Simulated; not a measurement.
# TiO (F-43m): further runs

One crystal, TiO, is run at these levels: PBEsol; tasks: relaxation of cell and atoms.

Program: an electronic-structure code. These are calculated values, not measurements. Logs are shortened: lines on timing, memory, paths and dates and some standing lists are left out, and cuts for length are marked.

## 1. Starting point

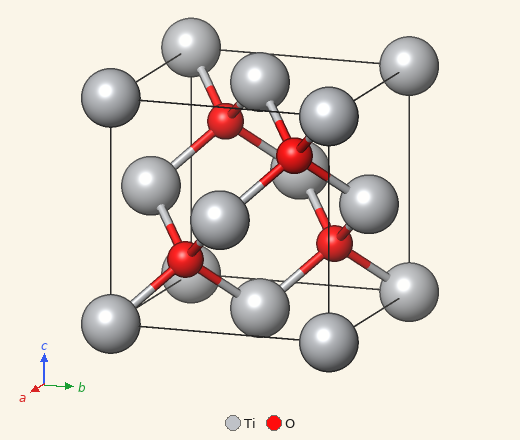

The structure, seen slightly off an axis (titanium light grey, oxygen red).

The cell comes from a database or a generator and needn't be the stable form of this composition.

## 2. Relaxation of cell and atoms, PBEsol, target pressure 20 GPa, at which the enthalpy is minimised

Input file input.yaml:

```yaml
crystal:
  lattice:
    - [0.0, 2.46929163, 2.46929163]
    - [2.46929163, 0.0, 2.46929163]
    - [2.46929163, 2.46929163, 0.0]
  atoms:
    - { symbol: Ti, position: [0.0, 0.0, 0.0] }
    - { symbol: O, position: [0.25, 0.25, 0.25] }
hamiltonian:
  xc: pbesol
  pseudopotentials: { kind: paw }
kpoints:
  mp_grid: { grid: [9, 9, 9] }
scf:
  occupations: { method: fermi_dirac, width: 0.05 }
output:
  forces: true
  stress: true
  eigenvalues: true
relax:
  f_tol: 0.01
  max_steps: 40
  cell: { stress_tol: 0.05, p_target: 20.0 }
```

Potentials or basis: built-in PAW.

The run is started by

```
$ dft run input.yaml --threads 2 --pin off --max-ram 5632MiB --backend cpu --events-out ev --progress --plain --runs-dir out
```

The program printed:

```text
Warning: RAYON_NUM_THREADS=2 ignored (pool sized by the plan → 2); use --threads N
Engine: dft, x86_64-unknown-linux-gnu
Pseudopotentials: kind: paw
Pseudopotential: Ti, paw, valence charge 12, recommended cutoff 420 eV (normal), Ti.paw
Pseudopotential: O, paw, valence charge 6, recommended cutoff 420 eV (normal), O.paw
Functional definition: PBEsol
  exchange = pbesol_x
  correlation = pbesol_c
Crystal: 2 atoms, lattice volume = 30.113 Å³
Basis set: ecut = 420 eV, 609 PW (Γ), exchange–correlation on 48×48×48 points (8 copies of the dense FFT grid, shifted against one another)
Bands: 13, of which v1, the nominal top of the filled ones, is band 9 counted from 1 (8 counted from 0)
Symmetry: 24 space group operations
Space group: F-43m (ITA 216), of the structure as read, at distance tolerance 3.1e-5 Å
k-points: 35 of 729 (time reversal used)
Non-local potential: Ti, projectors of the file, l = 0: 3, l = 1: 2, l = 2: 3, l = 3: 1
Non-local potential: O, projectors of the file, l = 0: 2, l = 1: 2, l = 2: 1
PAW form: soft (Blöchl's): semilocal exchange-correlation on the pseudo side does not see the compensation charge
PAW frozen core: Ti, regenerated for the run's functional, and the local potential with it (the file was generated under x = pbe(κ = 0.804, μ = 0.2195149727645171), c = pbe(β = 0.06672455060314922))
PAW frozen core: O, regenerated for the run's functional, and the local potential with it (the file was generated under x = pbe(κ = 0.804, μ = 0.2195149727645171), c = pbe(β = 0.06672455060314922))
PAW one-centre angular grid: Ti, 590 points (default); XC on 64 Gauss nodes
PAW one-centre angular grid: O, 110 points (default); XC on 64 Gauss nodes
Initial density: superposition of atomic densities (neutral atoms: chi_scale 0, normalization atom), corrected by the library's trained network
Initial wavefunctions: pseudopotential atomic-orbital guess
Functional: x = pbesol(κ = 0.804, μ = 0.12345679012345678), c = pbesol(β = 0.046)
SCF iter   1: F=—  HF=-3036.148530 eV  |F-HF|=—  |Δ(HF+E_count)|=         —  Δρ=2.12e-2  dr2=1.41e-1  ethr=1.77e-3  ⟨swp⟩=4.5  Hψ=2110  notcnv=0
preconditioner: auto → none  [metal: Δε(μ)=0.019 eV  Ē_g=8.695 eV  σ=0.050 eV  W_gap=0.09  n_scr=8 (ndim 8)  ℏωp=21.4 eV  f_vac=0.000  D(μ)=3.15/eV (n_scr^D=50)  sad-step TF]
SCF iter   2: F=—  HF=-3036.129859 eV  |F-HF|=—  |Δ(HF+E_count)|=   1.87e-2  Δρ=1.10e-2  dr2=4.62e-2  ethr=7.84e-4  ⟨swp⟩=2.0  Hψ=832  notcnv=0
SCF iter   3: F=—  HF=-3036.121617 eV  |F-HF|=—  |Δ(HF+E_count)|=   8.24e-3  Δρ=1.52e-3  dr2=1.02e-3  ethr=2.57e-4  ⟨swp⟩=2.0  Hψ=707  notcnv=0
SCF iter   4: F=—  HF=-3036.121462 eV  |F-HF|=—  |Δ(HF+E_count)|=   1.56e-4  Δρ=3.94e-4  dr2=4.01e-5  ethr=5.67e-6  ⟨swp⟩=2.1  Hψ=610  notcnv=0
SCF iter   5: F=—  HF=-3036.121454 eV  |F-HF|=—  |Δ(HF+E_count)|=   7.96e-6  Δρ=4.26e-5  dr2=4.37e-7  ethr=2.23e-7  ⟨swp⟩=2.3  Hψ=674  notcnv=0
SCF iter   6: F=-3036.121454 eV  HF=-3036.121454 eV  |F-HF|=9.14e-9  |Δ(HF+E_count)|=   8.91e-9  Δρ=5.83e-6  dr2=1.15e-8  ethr=5.56e-10  ⟨swp⟩=4.9  Hψ=1866  notcnv=0
SCF 1 converged in 6 iterations: F = -3036.121454 eV  dr2 = 1.15e-8
relax step   1: F+E_penalty+E_count = -3036.12145375 eV  Δ(F+E_penalty+E_count) = +0.000e0 eV  max|allowed force component| = 5.493e-17 eV/Å  Δτ_max = 0.0000 Å  P = -25.892 GPa  Ω = 30.113 Å³  (6 SCF iters, dr2 threshold 1.00e-7 eV, accepted)
Crystal: 2 atoms, lattice volume = 25.920 Å³
Basis set: ecut = 420 eV, 531 PW (Γ), exchange–correlation on 48×48×48 points (8 copies of the dense FFT grid, shifted against one another)
Initial density: handed on by an earlier stage of this run
Initial wavefunctions: those handed on with the density
iter 1 solved again at ethr=7.13e-5 eV; its pass at ethr=3.10e-3 eV (dr2=1.28e-2 eV) is discarded
SCF iter   1: F=—  HF=-3036.655871 eV  |F-HF|=—  |Δ(HF+E_count)|=         —  Δρ=7.24e-3  dr2=1.27e-2  ethr=7.13e-5  ⟨swp⟩=1.0  Hψ=2903  notcnv=0
preconditioner: auto → none  [metal: Δε(μ)=0.038 eV  Ē_g=9.839 eV  σ=0.050 eV  W_gap=0.19  n_scr=8 (ndim 8)  ℏωp=23.1 eV  f_vac=0.000  D(μ)=2.60/eV (n_scr^D=26)]
SCF iter   2: F=—  HF=-3036.653929 eV  |F-HF|=—  |Δ(HF+E_count)|=   1.94e-3  Δρ=2.44e-3  dr2=1.69e-3  ethr=7.07e-5  ⟨swp⟩=2.0  Hψ=736  notcnv=0
SCF iter   3: F=—  HF=-3036.654149 eV  |F-HF|=—  |Δ(HF+E_count)|=   2.20e-4  Δρ=7.50e-4  dr2=1.89e-4  ethr=9.40e-6  ⟨swp⟩=1.0  Hψ=455  notcnv=0
SCF iter   4: F=—  HF=-3036.654162 eV  |F-HF|=—  |Δ(HF+E_count)|=   1.31e-5  Δρ=6.70e-5  dr2=4.22e-7  ethr=1.05e-6  ⟨swp⟩=2.8  Hψ=641  notcnv=0
iter 5 did not close the SCF: its close was put off for the readings that it lacked (scf_convergence_deferred on its scf_iter line)
SCF iter   5: F=-3036.654162 eV  HF=-3036.654162 eV  |F-HF|=1.03e-8  |Δ(HF+E_count)|=   2.41e-7  Δρ=1.63e-5  dr2=2.08e-8  ethr=2.34e-9  ⟨swp⟩=2.9  Hψ=803  notcnv=0
SCF iter   6: F=-3036.654162 eV  HF=-3036.654162 eV  |F-HF|=5.46e-10  |Δ(HF+E_count)|=   1.29e-8  Δρ=1.75e-6  dr2=6.57e-10  ethr=1.15e-10  ⟨swp⟩=1.9  Hψ=1375  notcnv=0
[... 63 lines left out ...]
iter 5 did not close the SCF: its close was put off for the readings that it lacked (scf_convergence_deferred on its scf_iter line)
SCF iter   5: F=-3036.608443 eV  HF=-3036.608443 eV  |F-HF|=4.55e-13  |Δ(HF+E_count)|=  1.48e-10  Δρ=2.33e-7  dr2=3.99e-12  ethr=1.11e-12  ⟨swp⟩=2.4  Hψ=775  notcnv=0
SCF iter   6: F=-3036.608443 eV  HF=-3036.608443 eV  |F-HF|=9.09e-13  |Δ(HF+E_count)|=  4.55e-13  Δρ=1.39e-8  dr2=1.60e-14  ethr=1.00e-12  ⟨swp⟩=1.0  Hψ=1050  notcnv=0
SCF 7 converged in 6 iterations: F = -3036.608443 eV  dr2 = 1.60e-14
relax step   7: F+E_penalty+E_count = -3036.60844336 eV  Δ(F+E_penalty+E_count) = +5.344e-3 eV  max|allowed force component| = 7.980e-17 eV/Å  Δτ_max = 0.0000 Å  P = +20.012 GPa  Ω = 21.962 Å³  energy of the carried Pulay correction = +1.554e-4 eV  (6 SCF iters, dr2 threshold 2.00e-7 eV, accepted)
iter 1 solved again at ethr=1.69e-8 eV; its pass at ethr=3.10e-3 eV (dr2=3.05e-6 eV) is discarded
SCF iter   1: F=—  HF=-3036.608206 eV  |F-HF|=—  |Δ(HF+E_count)|=         —  Δρ=2.64e-5  dr2=2.23e-8  ethr=1.69e-8  ⟨swp⟩=3.0  Hψ=3404  notcnv=0
preconditioner: auto → none  [metal: Δε(μ)=0.074 eV  Ē_g=11.004 eV  σ=0.050 eV  W_gap=0.35  n_scr=8 (ndim 8)  ℏωp=25.1 eV  f_vac=0.000  D(μ)=1.97/eV (n_scr^D=26)]
SCF iter   2: F=—  HF=-3036.608187 eV  |F-HF|=—  |Δ(HF+E_count)|=   1.85e-5  Δρ=1.16e-5  dr2=3.69e-9  ethr=1.24e-10  ⟨swp⟩=2.0  Hψ=731  notcnv=0
SCF iter   3: F=—  HF=-3036.608187 eV  |F-HF|=—  |Δ(HF+E_count)|=   4.94e-9  Δρ=1.85e-6  dr2=1.84e-10  ethr=2.05e-11  ⟨swp⟩=2.0  Hψ=623  notcnv=0
iter 4 did not close the SCF: its close was put off for the readings that it lacked (scf_convergence_deferred on its scf_iter line)
SCF iter   4: F=-3036.608187 eV  HF=-3036.608187 eV  |F-HF|=4.55e-12  |Δ(HF+E_count)|=  1.18e-10  Δρ=4.10e-7  dr2=9.16e-12  ethr=1.02e-12  ⟨swp⟩=3.0  Hψ=845  notcnv=0
iter 5 did not close the SCF: its close was put off for the readings that it lacked (scf_convergence_deferred on its scf_iter line)
SCF iter   5: F=-3036.608187 eV  HF=-3036.608187 eV  |F-HF|=0.00e0  |Δ(HF+E_count)|=  7.28e-12  Δρ=4.07e-8  dr2=2.82e-13  ethr=1.00e-12  ⟨swp⟩=1.0  Hψ=455  notcnv=0
iter 6 did not close the SCF: its close was put off for the readings that it lacked (scf_convergence_deferred on its scf_iter line)
SCF iter   6: F=-3036.608187 eV  HF=-3036.608187 eV  |F-HF|=9.09e-13  |Δ(HF+E_count)|=  4.55e-13  Δρ=1.33e-8  dr2=8.21e-15  ethr=1.00e-12  ⟨swp⟩=1.0  Hψ=455  notcnv=0
iter 7 did not close the SCF: its close was put off for the readings that it lacked (scf_convergence_deferred on its scf_iter line)
SCF iter   7: F=-3036.608187 eV  HF=-3036.608187 eV  |F-HF|=4.55e-13  |Δ(HF+E_count)|=  4.55e-13  Δρ=2.51e-9  dr2=2.71e-16  ethr=1.00e-12  ⟨swp⟩=1.0  Hψ=455  notcnv=0
SCF iter   8: F=-3036.608187 eV  HF=-3036.608187 eV  |F-HF|=0.00e0  |Δ(HF+E_count)|=  4.55e-13  Δρ=5.66e-10  dr2=2.80e-17  ethr=1.00e-12  ⟨swp⟩=1.3  Hψ=1064  notcnv=0
SCF 8 converged in 8 iterations: F = -3036.608187 eV  dr2 = 2.80e-17
relax step   8: F+E_penalty+E_count = -3036.60818733 eV  Δ(F+E_penalty+E_count) = +2.560e-4 eV  max|allowed force component| = 9.252e-17 eV/Å  Δτ_max = 0.0000 Å  P = +20.000 GPa  Ω = 21.962 Å³  stress off target by 3.40e-4 GPa  SCF on the basis re-selected at this cell (its energy is not comparable with the rows above)  (8 SCF iters)
basis re-selected at this cell: Δ(F+E_penalty+E_count) = +2.560e-4 eV, ΔP = -0.011 GPa vs the last step (what re-selecting the basis moved, of the pressure what is left beyond the Pulay correction that the steps carried, after the strain that the cell walked since its last selection, with what the two solves' SCF thresholds leave and, on support functions, any second-order correction that the steps lacked; it is no measure of the basis error at this ecutwfc). This SCF's stress stands 3.40e-4 GPa from its target on what of the cell is left free (relax.cell.stress_tol is 5.00e-2 GPa) and its largest allowed force component is 9.25e-17 eV/Å (relax.f_tol is 1.00e-2 eV/Å): within both
SCF converged after 8 iterations
Free energy (F): -3036.608187 eV
Harris-Foulkes:  -3036.608187 eV  (|F-HF|=0.00e0)
Internal energy: -3036.591508 eV  (E = F + TS)
E sigma→0 (E₀):  -3036.599848 eV
Entropy (-TS):   -0.016679 eV (-8.340 meV/atom)
Fermi energy:    15.050635 eV
--- Per-component energies (eV) ---
  E_band       = -139.984133
  E_kinetic    = 454.237158
  E_local      = -1129.048728  (includes V_loc(G=0)·N_el)
  E_nonlocal   = 58.051713
  E_hartree    = 450.809249
  E_xc         = -171.288148
  E_vxc        = -217.403362  (∫ρ·V_xc dr)
  E_paw        = -1175.883654  (= ΣΔE_a)
  E_vpaw       = -207.442042  (= ΣTr[D̂ρ^β])
  E_aug_tail   = 0.002630  (compensation charges beyond the density's cutoff)
  E_ewald      = -1523.646401
  E_core_change = 0.174672  (= ΣΔE_core)
  E_smearing   = -0.016679  (= −TS)
  E_closure    = -0.000000  (closes the sum)
  Σ components = -3036.608187   (vs F -3036.608187, Δ=0.00e0)
--- Forces (eV/Å), atoms counted from 1 ---
  atom   1  Ti     0.00000000    -0.00000000     0.00000000
  atom   2  O     -0.00000000     0.00000000    -0.00000000
  max |Σ_I F_I| component: 8.33e-17 eV/Å
--- Stress (GPa, compression-positive) ---
       20.000340      -0.000000      -0.000000
       -0.000000      20.000340       0.000000
       -0.000000       0.000000      20.000340
  P = ⅓ Tr σ = 20.0003 GPa (200.003 kbar)
--- Band table (eV; the first three rows and the last of 35) ---
  k-point 0: bands = ["-42.5736", "-18.8206", "-18.8206", "-18.8206", "-7.0147", "7.0032", "7.0032", "7.0032", "13.8975", "15.5748", "15.5748", "18.8681", "18.8681"]
  k-point 1: bands = ["-42.5656", "-18.8956", "-18.8288", "-18.8288", "-6.9086", "6.8429", "7.0694", "7.0694", "14.4409", "15.4723", "15.4723", "18.6400", "18.9035"]
  k-point 2: bands = ["-42.5451", "-19.0801", "-18.8494", "-18.8494", "-6.6543", "6.6112", "7.2278", "7.2278", "15.3552", "15.3552", "15.4795", "18.3505", "18.8259"]
  k-point 34: bands = ["-42.4831", "-19.3482", "-19.0925", "-18.9910", "-5.9718", "6.6848", "7.5321", "8.2510", "13.1812", "14.8504", "16.4065", "17.5022", "18.2620"]
--- Relaxed structure (6 steps of the walk, 6 accepted, 2 SCFs on fresh bases) ---
  F+E_penalty+E_count = -3036.60818733 eV   max|allowed force component| = 9.252e-17 eV/Å   (the final SCF, on the basis selected at the relaxed cell)
  cell:  # Å, volume = 21.9625 Å³
    - [-8.38125877641941e-34, 2.222714436785241, 2.222714436785241]
    - [2.222714436785241, -5.204685498098217e-35, 2.222714436785241]
    - [2.222714436785241, 2.222714436785241, 5.896474498478514e-34]
  atoms:
    - { symbol: Ti, position: [-4.06225210710201e-36, -1.1374305899885624e-35, 4.38723227567017e-35] }
    - { symbol: O, position: [0.25, 0.25, 0.25] }
```

Run time: 6 s. Hardware: 2 threads of Intel Xeon 6975P-C (Granite Rapids), shared host; peak memory 0.35 GiB.

What came out:

* Free energy: -3036.6082 eV
* Relaxed volume: 10.98 Å³/atom
* Relaxed cell: a = 3.143 Å, b = 3.143 Å, c = 3.143 Å, α = 60.00°, β = 60.00°, γ = 60.00°
* Space group after relaxing (to 0.05 Å): F-43m (No. 216)
* Energy change on relaxing (the enthalpy is what falls): -243.4 meV/atom
* Ionic steps: 8
* Pressure after relaxing: 20.0 GPa
* Band gap on the k mesh: none (metal or under the smearing width)

Step by step:
| step | energy change (eV) | largest force (eV/Å) | volume (Å³) |
| --- | --- | --- | --- |
| 1 | 0.0000 | 0.0000 | 30.11 |
| 2 | -0.5327 | 0.0000 | 25.92 |
| 3 | -0.5137 | 0.0000 | 22.14 |
| 4 | -0.4962 | 0.0000 | 21.99 |
| 5 | -0.4987 | 0.0000 | 22.01 |
| 6 | -0.4923 | 0.0000 | 22.01 |
| 7 | -0.4870 | 0.0000 | 21.96 |
| 8 | -0.4867 | 0.0000 | 21.96 |

Final structure:
```xyz
2
Lattice="0.0000 2.2227 2.2227 2.2227 0.0000 2.2227 2.2227 2.2227 0.0000" Properties=species:S:1:pos:R:3 pbc="T T T"
Ti    0.0000    0.0000    0.0000
O     1.1114    1.1114    1.1114
```

Caveat: the volume moved by over 15 % within the run, which can make the end points rough; the plane-wave basis is chosen anew once the cell has moved, so the energies of steps on either side of that aren't comparable; the pressure holds a Pulay correction of +0.6 GPa for the finite cutoff; semilocal functionals often make such compounds metallic where correlation or magnetic order opens a gap, which also shifts bond lengths; the PAW data sets come from PBE, with cores solved anew for the run's functional, which leaves a small shift of forces and pressure.

## 3. Relaxation of cell and atoms, PBEsol, target pressure 30 GPa, at which the enthalpy is minimised

input.yaml, as its differences from that of step 2:

```diff
@@ -22,2 +22,2 @@
   max_steps: 40
-  cell: { stress_tol: 0.05, p_target: 20.0 }
+  cell: { stress_tol: 0.05, p_target: 30.0 }
```

Potentials or basis: built-in PAW.

The run is started by

```
$ dft run input.yaml --threads 2 --pin off --max-ram 5632MiB --backend cpu --events-out ev --progress --plain --runs-dir out
```

The program printed:

```text
Warning: RAYON_NUM_THREADS=2 ignored (pool sized by the plan → 2); use --threads N
[... 7 set-up lines as earlier in the session ...]
Crystal: 2 atoms, lattice volume = 30.113 Å³
Basis set: ecut = 420 eV, 609 PW (Γ), exchange–correlation on 48×48×48 points (8 copies of the dense FFT grid, shifted against one another)
Bands: 13, of which v1, the nominal top of the filled ones, is band 9 counted from 1 (8 counted from 0)
[... 2 set-up lines as earlier in the session ...]
k-points: 35 of 729 (time reversal used)
[... 10 set-up lines as earlier in the session ...]
SCF iter   1: F=—  HF=-3036.148530 eV  |F-HF|=—  |Δ(HF+E_count)|=         —  Δρ=2.12e-2  dr2=1.41e-1  ethr=1.77e-3  ⟨swp⟩=4.5  Hψ=2110  notcnv=0
preconditioner: auto → none  [metal: Δε(μ)=0.019 eV  Ē_g=8.695 eV  σ=0.050 eV  W_gap=0.09  n_scr=8 (ndim 8)  ℏωp=21.4 eV  f_vac=0.000  D(μ)=3.15/eV (n_scr^D=50)  sad-step TF]
SCF iter   2: F=—  HF=-3036.129859 eV  |F-HF|=—  |Δ(HF+E_count)|=   1.87e-2  Δρ=1.10e-2  dr2=4.62e-2  ethr=7.84e-4  ⟨swp⟩=2.0  Hψ=832  notcnv=0
SCF iter   3: F=—  HF=-3036.121617 eV  |F-HF|=—  |Δ(HF+E_count)|=   8.24e-3  Δρ=1.52e-3  dr2=1.02e-3  ethr=2.57e-4  ⟨swp⟩=2.0  Hψ=707  notcnv=0
SCF iter   4: F=—  HF=-3036.121462 eV  |F-HF|=—  |Δ(HF+E_count)|=   1.56e-4  Δρ=3.94e-4  dr2=4.01e-5  ethr=5.67e-6  ⟨swp⟩=2.1  Hψ=610  notcnv=0
SCF iter   5: F=—  HF=-3036.121454 eV  |F-HF|=—  |Δ(HF+E_count)|=   7.96e-6  Δρ=4.26e-5  dr2=4.37e-7  ethr=2.23e-7  ⟨swp⟩=2.3  Hψ=674  notcnv=0
[... 101 lines left out ...]
SCF converged after 8 iterations
Free energy (F): -3036.491917 eV
Harris-Foulkes:  -3036.491917 eV  (|F-HF|=4.55e-13)
Internal energy: -3036.476663 eV  (E = F + TS)
E sigma→0 (E₀):  -3036.484290 eV
Entropy (-TS):   -0.015254 eV (-7.627 meV/atom)
Fermi energy:    15.679240 eV
--- Per-component energies (eV) ---
  E_band       = -130.041862
  E_kinetic    = 456.299279
  E_local      = -1104.935735  (includes V_loc(G=0)·N_el)
  E_nonlocal   = 58.210991
  E_hartree    = 443.211559
  E_xc         = -171.820695
  E_vxc        = -218.116929  (∫ρ·V_xc dr)
  E_paw        = -1176.229648  (= ΣΔE_a)
  E_vpaw       = -207.925142  (= ΣTr[D̂ρ^β])
  E_aug_tail   = 0.002556  (compensation charges beyond the density's cutoff)
  E_ewald      = -1541.389643
  E_core_change = 0.174672  (= ΣΔE_core)
  E_smearing   = -0.015254  (= −TS)
  E_closure    = 0.000000  (closes the sum)
  Σ components = -3036.491917   (vs F -3036.491917, Δ=0.00e0)
--- Forces (eV/Å), atoms counted from 1 ---
  atom   1  Ti     0.00000000    -0.00000000    -0.00000000
  atom   2  O     -0.00000000     0.00000000     0.00000000
  max |Σ_I F_I| component: 6.01e-17 eV/Å
--- Stress (GPa, compression-positive) ---
       29.991993       0.000000      -0.000000
        0.000000      29.991993       0.000000
       -0.000000       0.000000      29.991993
  P = ⅓ Tr σ = 29.9920 GPa (299.920 kbar)
--- Band table (eV; the first three rows and the last of 35) ---
  k-point 0: bands = ["-41.9124", "-18.1465", "-18.1465", "-18.1465", "-6.5990", "7.3947", "7.3947", "7.3947", "14.5752", "16.2248", "16.2248", "19.6823", "19.6823"]
  k-point 1: bands = ["-41.9029", "-18.2333", "-18.1558", "-18.1558", "-6.4822", "7.2383", "7.4659", "7.4659", "15.1271", "16.1152", "16.1152", "19.4489", "19.7250"]
  k-point 2: bands = ["-41.8788", "-18.4459", "-18.1794", "-18.1794", "-6.2040", "7.0202", "7.6354", "7.6354", "15.9902", "15.9902", "16.1704", "19.1627", "19.6511"]
  k-point 34: bands = ["-41.8057", "-18.7547", "-18.4564", "-18.3413", "-5.4637", "7.0994", "7.9920", "8.7497", "13.7278", "15.4677", "17.1079", "18.2793", "19.0643"]
--- Relaxed structure (6 steps of the walk, 6 accepted, 2 SCFs on fresh bases) ---
  F+E_penalty+E_count = -3036.49191748 eV   max|allowed force component| = 1.249e-16 eV/Å   (the final SCF, on the basis selected at the relaxed cell)
  cell:  # Å, volume = 21.2127 Å³
    - [1.7521378511509703e-33, 2.197128329062892, 2.197128329062892]
    - [2.197128329062892, 1.920622844691418e-33, 2.197128329062892]
    - [2.197128329062892, 2.197128329062892, -6.270650376340994e-34]
  atoms:
    - { symbol: Ti, position: [-9.515825560886455e-35, 1.4654574476370495e-34, 2.044328372899086e-34] }
    - { symbol: O, position: [0.25000000000000006, 0.25000000000000006, 0.25000000000000006] }
```

Run time: 5.6 s. Hardware: 2 threads of Intel Xeon 6975P-C (Granite Rapids), shared host; peak memory 0.36 GiB.

What came out:

```
Free energy                                            : -3036.4919 eV
Relaxed volume                                         : 10.61 Å³/atom
Relaxed cell                                           : a = 3.107 Å, b = 3.107 Å, c = 3.107 Å, α = 60.00°, β = 60.00°, γ = 60.00°
Space group after relaxing (to 0.05 Å)                 : F-43m (No. 216)
Energy change on relaxing (the enthalpy is what falls) : -185.2 meV/atom
Ionic steps                                            : 8
Pressure after relaxing                                : 30.0 GPa
Band gap on the k mesh                                 : none (metal or under the smearing width)
```

Step by step:
| step | energy change (eV) | largest force (eV/Å) | volume (Å³) |
| --- | --- | --- | --- |
| 1 | 0.0000 | 0.0000 | 30.11 |
| 2 | -0.5327 | 0.0000 | 25.92 |
| 3 | -0.5137 | 0.0000 | 22.14 |
| 4 | -0.3288 | 0.0000 | 20.97 |
| 5 | -0.3838 | 0.0000 | 21.25 |
| 6 | -0.3772 | 0.0000 | 21.25 |
| 7 | -0.3706 | 0.0000 | 21.21 |
| 8 | -0.3705 | 0.0000 | 21.21 |

Final structure:
```
Ti O
1.0
     0.00000    2.19713    2.19713
     2.19713    0.00000    2.19713
     2.19713    2.19713    0.00000
Ti O
1 1
Cartesian
  0.0000 0.0000 0.0000
  1.0986 1.0986 1.0986
```

Levels at points of the mesh, in eV from the Fermi level:
```tsv
k point	band 5	band 6	band 7	band 8	band 9	band 10	band 11	band 12	band 13
(0.00, 0.00, 0.00)	-22.28	-8.28	-8.28	-8.28	-1.10	0.55	0.55	4.00	4.00
```

Caveat: the volume moved by over 15 % within the run, which can make the end points rough; the plane-wave basis is chosen anew once the cell has moved, so the energies of steps on either side of that aren't comparable; the pressure holds a Pulay correction of +0.6 GPa for the finite cutoff; semilocal functionals often make such compounds metallic where correlation or magnetic order opens a gap, which also shifts bond lengths; the PAW data sets come from PBE, with cores solved anew for the run's functional, which leaves a small shift of forces and pressure.
